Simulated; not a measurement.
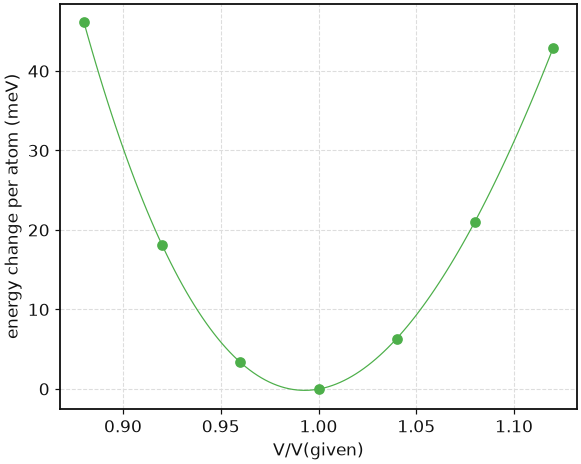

The figure shows the energy change per atom against V/V(given) for La, space group Fm-3m (No. 225).

The given structure:
```
La
1.0
     0.00000    2.71519    2.71519
     2.71519    0.00000    2.71519
     2.71519    2.71519    0.00000
La
1
Direct
  0.00000 0.00000 0.00000
```

Computed with an electronic-structure code: plane-wave DFT, scalar-relativistic PAW made under PBE with cores redone for the functional, no dispersion; the given relaxed cell is scaled uniformly, energy at zero smearing counts from the unscaled cell, pressure at the given Fermi-Dirac smearing is positive in compression. Level: BLYP, no spin polarisation.

```tsv
setting	value
wave cutoff	420 eV
smearing width	0.1 eV
k mesh	16×16×16
```

V(given) is 40.03 Å³/atom.

This calculation gives: equilibrium volume 39.75 Å³/atom and bulk modulus 24.8 GPa.

Now the level changes from BLYP to revPBE, each curve being scaled from that level's own relaxed cell. The second calculation uses k mesh 11×11×11. How do these quantities change?

The equilibrium volume falls from 39.75 to 38.30 Å³/atom (−3.6 %) and the bulk modulus hardly changes (24.8 and 24.4 GPa).

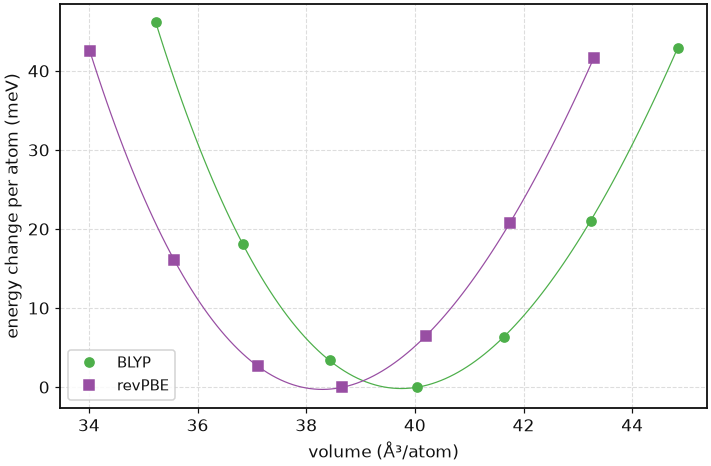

The two results together.

V0 and the bulk modulus come from third-order Birch–Murnaghan fits.

Wall times: revPBE equation of state (7 runs), 0.64 to 1.1 s each; BLYP equation of state (7 runs), 1.8 to 2.6 s each. They ran on 2 threads (processor not recorded). This isn't a like-for-like benchmark. The program was a development build.
